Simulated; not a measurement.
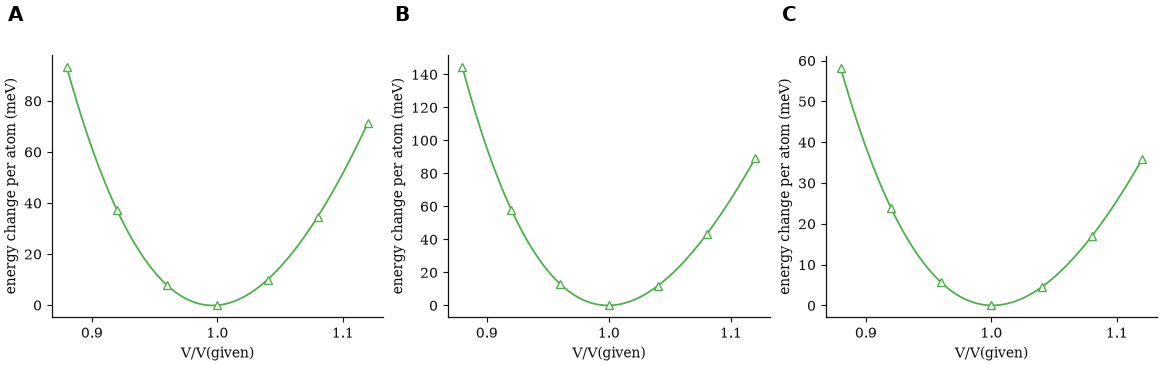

Each panel shows the energy change per atom against V/V(given) for one of these solids: Cr, Fd-3m (No. 227), 15.7 Å³/atom; In, Fd-3m (No. 227), 35.3 Å³/atom; Pd, Pm-3m (No. 221), 16.9 Å³/atom.

Calculation: plane-wave DFT, scalar-relativistic PAW made under PBE with cores redone for the functional, no dispersion; the given relaxed cell is scaled uniformly, energy at zero smearing counts from the unscaled cell, pressure at the given Fermi-Dirac smearing is positive in compression. Level: PBEsol, no spin polarisation.

Q: Match the panels to the solids.

A: A is Cr (energy change per atom from 0.00 meV to 93.20 meV, V0 15.69 Å³/atom, B0 115 GPa); B is Pd (energy change per atom from 0 meV to 144 meV, V0 16.9 Å³/atom, B0 147 GPa); C is In (energy change per atom from 0.00 meV to 58.13 meV, V0 35.32 Å³/atom, B0 28.3 GPa).

For Cr, limits of the calculation: held non-magnetic: a magnetic state may lie lower.

Timing: 21 timed runs behind this (PBEsol equation of state) took 0.54 to 1.9 s of wall time each (median 0.83 s), on 2 threads of AMD EPYC 9R45 (Zen 5) or Arm Neoverse V2 (where recorded). Some hosts were shared, so the times are rough. The program was a development build.
